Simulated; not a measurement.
System: Re, space group Pm-3m (No. 221).

Starting cell:
```cif
data_structure
_symmetry_space_group_name_H-M 'P 1'
_symmetry_Int_Tables_number 1
_cell_length_a 2.5882
_cell_length_b 2.5882
_cell_length_c 2.5882
_cell_angle_alpha 90.000
_cell_angle_beta 90.000
_cell_angle_gamma 90.000
_cell_volume 17.34
loop_
_atom_site_label
_atom_site_type_symbol
_atom_site_fract_x
_atom_site_fract_y
_atom_site_fract_z
_atom_site_occupancy
Re1 Re 0.00000 0.00000 0.00000 1
```

Input of one of the runs behind the figure:
```
crystal:
  lattice:
    - [2.5531789664, 0.0, 0.0]
    - [0.0, 2.5531789664, 0.0]
    - [0.0, 0.0, 2.5531789664]
  atoms:
    - { symbol: Re, position: [0.0, 0.0, 0.0] }
hamiltonian:
  xc: revpbe
  pseudopotentials:
    kind: paw
    paw:
      Re: "pseudopotentials/Re.paw"
basis:
  ecutwfc: 420
  fft_grid_basis: typed
kpoints:
  mp_grid: { grid: [14, 14, 14], shift: [0, 0, 0] }
magnetization:
  spin_polarized: false
scf:
  occupations: { method: fermi_dirac, width: 0.1 }
  lower_state_search: "off"
output:
  stress: true
```

Computed with an electronic-structure code: plane-wave DFT, scalar-relativistic PAW made under PBE with cores redone for the functional, no dispersion; the given relaxed cell is scaled uniformly, energy at zero smearing counts from the unscaled cell, pressure at the given Fermi-Dirac smearing is positive in compression. Level: revPBE, no spin polarisation.

- wave cutoff: 420 eV
- smearing width: 0.1 eV
- k mesh: 14×14×14

V(given) is 17.34 Å³/atom.

Predict the energy change per atom and pressure against V/V(given). The V/V(given) takes the values 0.88, 0.92, 0.96, 1.00, 1.04, 1.08, 1.12.

A third-order Birch–Murnaghan fit gives V0 = 17.28 Å³/atom, B0 = 254 GPa and B′ = 4.4. The energy change per atom is 235 meV at V/V(given) 0.88 and 169 meV at 1.12; the lowest computed point is at V/V(given) 1.00 (0 meV). The pressure falls from 41.91 GPa at V/V(given) 0.88 to −22.59 GPa at 1.12, and changes sign near 1.00.

```
V/V(given)  energy change per atom (meV)  pressure (GPa)
      0.88                           235           41.91
      0.92                            94           24.56
      0.96                            20           10.63
      1.00                             0           -0.57
      1.04                            24           -9.58
      1.08                            82          -16.81
      1.12                           169          -22.59
```

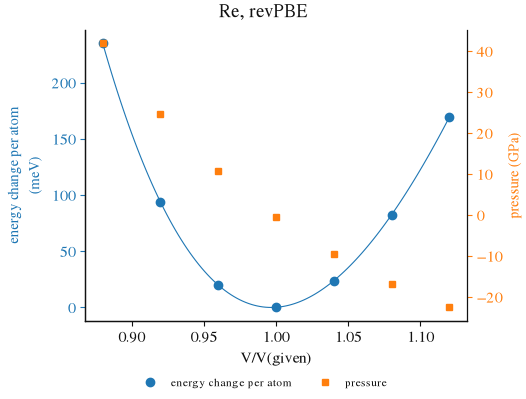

Cost: 7 timed runs behind this (revPBE equation of state) took 0.77 to 1.4 s of wall time each (median 0.86 s), on 2 threads of Intel Xeon Platinum 8488C (Sapphire Rapids). The hosts were shared, and the program was a development build.
